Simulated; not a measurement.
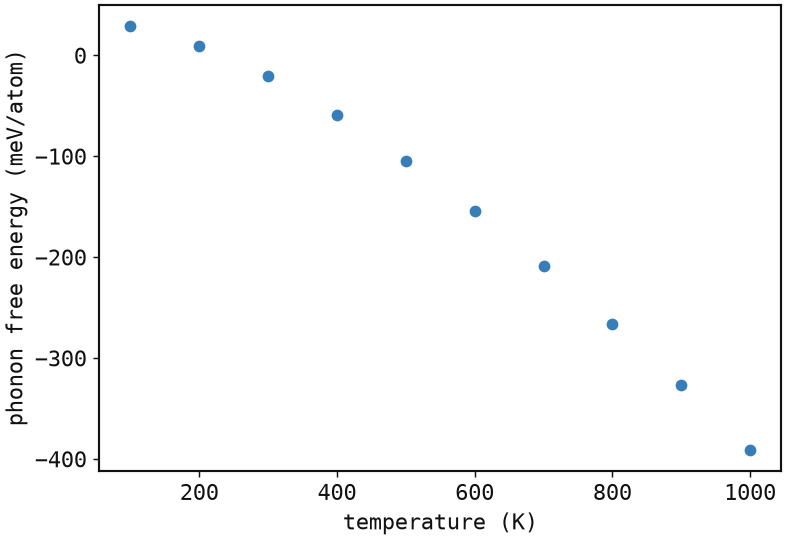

Plotted: phonon free energy against temperature for YP, space group F-43m (No. 216) (cell built by us, not taken from a database).

Structure:
```cif
data_structure
_symmetry_space_group_name_H-M 'P 1'
_symmetry_Int_Tables_number 1
_cell_length_a 4.4019
_cell_length_b 4.4019
_cell_length_c 4.4019
_cell_angle_alpha 60.000
_cell_angle_beta 60.000
_cell_angle_gamma 60.000
_cell_volume 60.31
loop_
_atom_site_label
_atom_site_type_symbol
_atom_site_fract_x
_atom_site_fract_y
_atom_site_fract_z
_atom_site_occupancy
Y1 Y 0.00000 0.00000 0.00000 1
P1 P 0.25000 0.25000 0.25000 1
```

Computed with an electronic-structure code: plane-wave density functional theory, PAW datasets, Gaussian smearing 0.05 eV: harmonic lattice thermodynamics at fixed volume from displacements in the supercell given; kB is Boltzmann's constant. Level: PBEsol, no spin polarisation.

| setting | value |
| --- | --- |
| PAW set | soft_2 |
| wave cutoff | 420 eV |
| symmetry use | detected |
| k mesh of unit cell | 6×6×6 |
| supercell | (2, 2, 2) |

From this curve and the settings, what does the calculation give for the phonon entropy and phonon heat capacity at the same points?

The phonon entropy rises from 1.494 kB/atom at temperature 100 K to 7.557 kB/atom at 1000 K. The phonon heat capacity rises from 1.713 kB/atom at temperature 100 K to 2.977 kB/atom at 1000 K.

| temperature (K) | phonon entropy (kB/atom) | phonon heat capacity (kB/atom) |
| --- | --- | --- |
| 100 | 1.494 | 1.713 |
| 200 | 2.983 | 2.513 |
| 300 | 4.057 | 2.762 |
| 400 | 4.867 | 2.861 |
| 500 | 5.512 | 2.910 |
| 600 | 6.045 | 2.937 |
| 700 | 6.499 | 2.953 |
| 800 | 6.894 | 2.964 |
| 900 | 7.243 | 2.971 |
| 1000 | 7.557 | 2.977 |

Run time: the PBEsol phonon run behind this took 29 s of wall time on 4 threads of Arm Neoverse V1, with a peak memory of 1.2 GiB. Command: `dft run input.yaml --threads 4 --pin off --max-ram 8192MiB --backend cpu --events-out ev --progress --plain --runs-dir out`. The host was shared, so the time is rough. The program was a development build.
